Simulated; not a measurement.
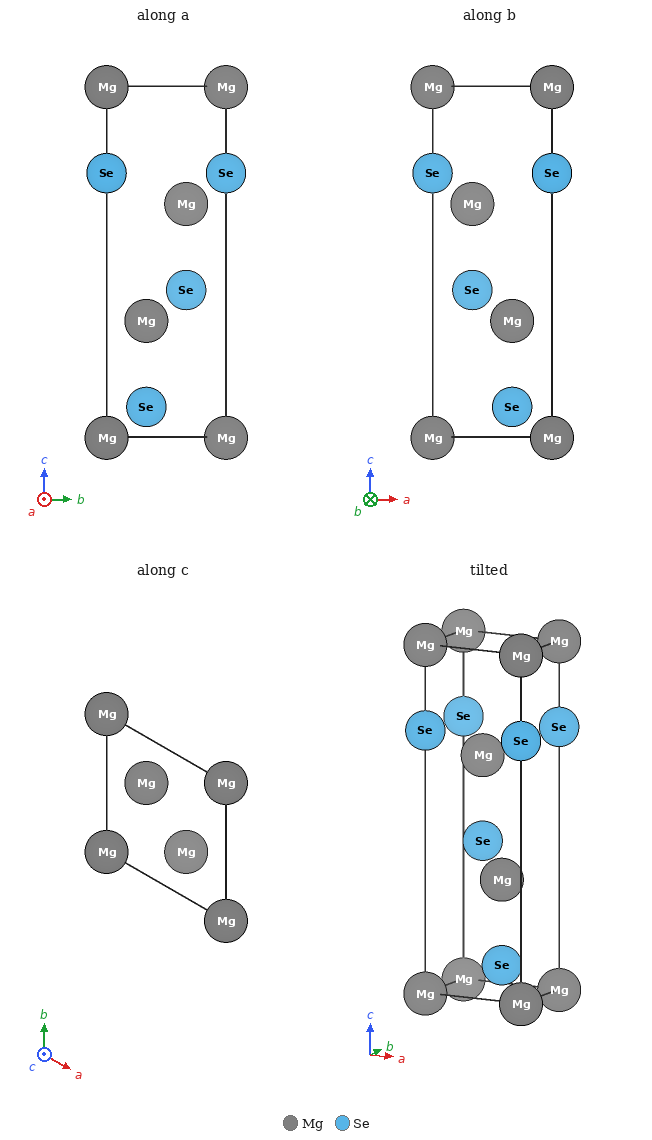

Spheres-only drawing of the structure, looking along the a axis, along the b axis, along the c axis and slightly off an axis. The conventional unit cell is drawn as a box.

Lattice parameters: a = 4.1165 Å, b = 4.1165 Å, c = 10.4696 Å, α = 90.000°, β = 90.000°, γ = 120.000°.

Record the structure as a CIF with its space group and independent sites, with free fractional coordinates to two decimals.

```cif
data_structure
_symmetry_space_group_name_H-M 'R 3 m :H'
_symmetry_Int_Tables_number 160
_cell_length_a 4.1165
_cell_length_b 4.1165
_cell_length_c 10.4696
_cell_angle_alpha 90.000
_cell_angle_beta 90.000
_cell_angle_gamma 120.000
_cell_volume 153.64
loop_
_atom_site_label
_atom_site_type_symbol
_atom_site_symmetry_multiplicity
_atom_site_Wyckoff_symbol
_atom_site_fract_x
_atom_site_fract_y
_atom_site_fract_z
_atom_site_occupancy
Mg1 Mg 3 a 0.6667 0.3333 0.33 1
Se1 Se 3 a 0.6667 0.3333 0.09 1
```

Its origin is a structure type filled with these elements by a generator (whether the compound takes this form wasn't checked). The cell was then strained or its atoms displaced on purpose. The program was used for an electronic-structure calculation on it.

Run time: the r2SCAN single point behind this (2 atoms in its input) took 6.3 s (wall time) on 4 threads of Intel Xeon Platinum 8375C (Ice Lake). Launch command: `dft run input.yaml --threads 4 --pin off --max-ram 3686MiB --backend cpu --events-out ev --progress --plain --runs-dir out`. The host was shared, and the program was a development build.
